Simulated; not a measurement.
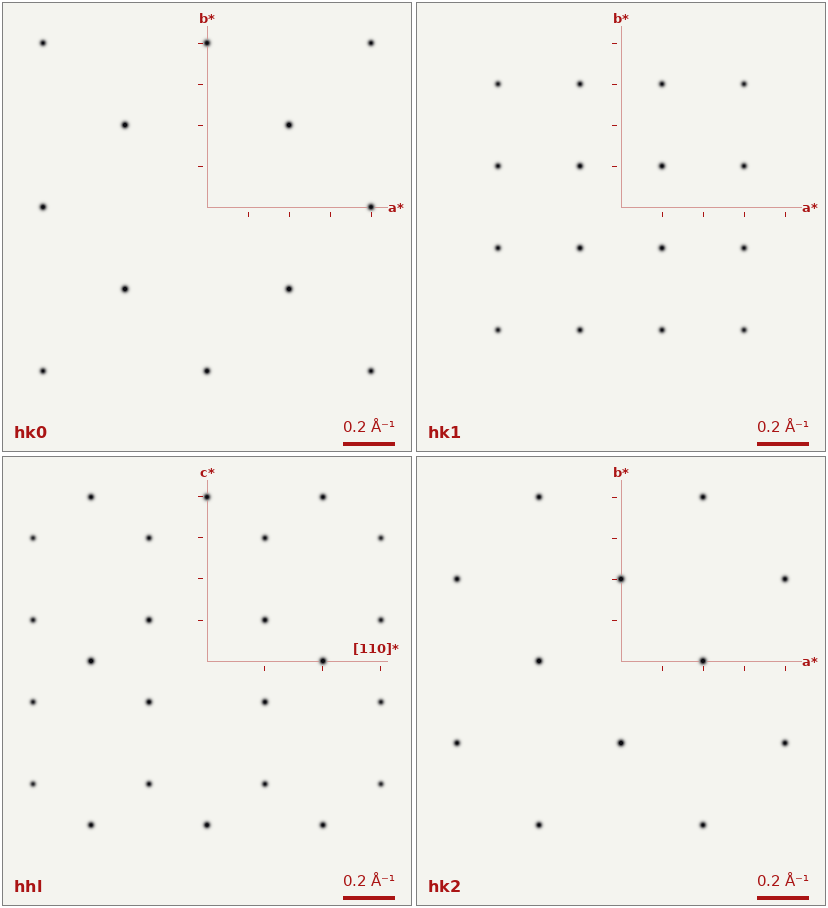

Simulated precession-type sections (X-rays; kinematic intensities, B = 0.5 Å²). The ticks mark integer indices of the conventional cell.

Q: What cell do the layers give?

A: a* = 0.161, b* = 0.161, c* = 0.161 Å⁻¹; the cell is cubic with a = 6.21 Å.

Q: Which reflection conditions do the layers show?

A: Reflections are present only under these conditions. hkl: h + k = 2n, h + l = 2n; hk0: h = 2n, h + k = 4n; hhl: h + l = 2n; h00: h = 4n. The lattice is face-centred (F). Further gaps, such as 2 2 2, 4 4 2, come from atoms on special positions, not from the group's general conditions.

Q: Which space groups fit?

A: The intensities have Laue symmetry m-3m (the hk0 layer shows 4mm, hk1 shows 4mm). With these conditions only Fd-3m (No. 227) fits. The compound is Ta. Structure: the end point of a relaxation with DFT, BLYP, plane waves (420 eV) with PAW, scalar-relativistic; the starting structure was generated, so it need not be a known form of this composition.

Time and hardware: the BLYP relaxation behind this (2 atoms in its input) needed 3.6 s of wall time on 2 threads of Intel Xeon Platinum 8375C (Ice Lake). The host was shared, and the program was a development build.
